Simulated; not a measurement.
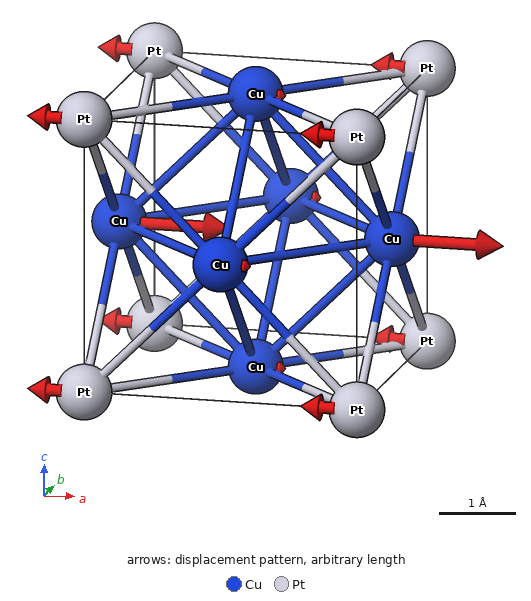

One vibrational mode of solid Cu₃Pt (a generated structure) at the zone centre. The red arrows give the relative displacements of the atoms. The picture is a ball-and-stick view of the cell of the calculation, seen slightly off an axis.

Level of theory: DFT PBE, scalar-relativistic, plane waves, PAW. (plane-wave cutoff 420 eV; k-point mesh 12 × 12 × 12; occupations fermi dirac; smearing width 0.15 eV; no spin polarisation)

The frequencies depend somewhat on the k-mesh and the smearing.

> Give the symmetry, activity and frequency of this mode.

This is the T₁u mode (triply degenerate; one member of the set is drawn) at 134 cm⁻¹, the lowest optical level, infrared-active by symmetry. All motion is along a; the kinetic energy is shared as Cu 69 %, Pt 31 %. In this calculation the crystal has no gap, so free carriers would screen its infrared response.

The PBE phonon run behind this took 57 min of wall time on one thread of Arm Neoverse V1, with a peak memory of 1.8 GiB. The host was shared with other jobs. The program was a development build.
